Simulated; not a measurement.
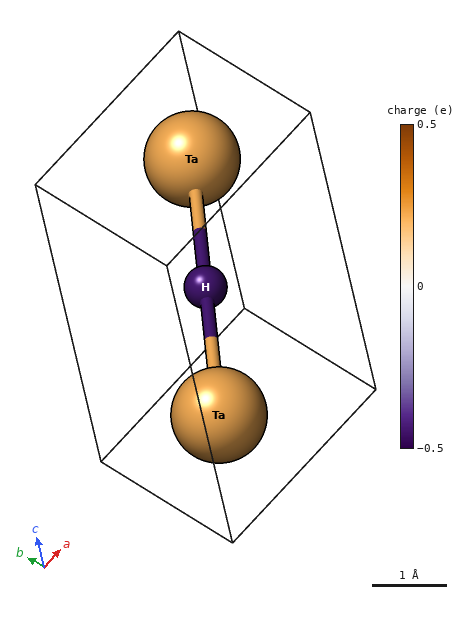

Drawn in the ball-and-stick manner and seen slightly off an axis. The wireframe shows the simulation cell. The atoms of this Ta$_{2}$H cell are coloured by their Bader charge.

Computational set-up: DFT PBE, scalar-relativistic, plane waves, PAW, a 420 eV plane-wave basis, k-points on a 14×14×14 grid, Gaussian smearing of 0.1 eV, no spin polarisation.

> What charges do the elements carry?

Most positive: Ta; most negative: H. Charges: about Ta +0.2 e; H -0.4 e.

Its origin is a random cell made by a generator, so it need not be a real form of the compound. Earlier steps of the study may have refined or changed the cell and positions. A calculation with the program used it as input.

The PBE single point behind this (3 atoms in its input) needed 49 s (wall time) on one thread of Intel Xeon Platinum 8259CL (Skylake/Cascade Lake), with a peak memory of 0.42 GiB. The host was shared, so the time is rough. The program was a development build.
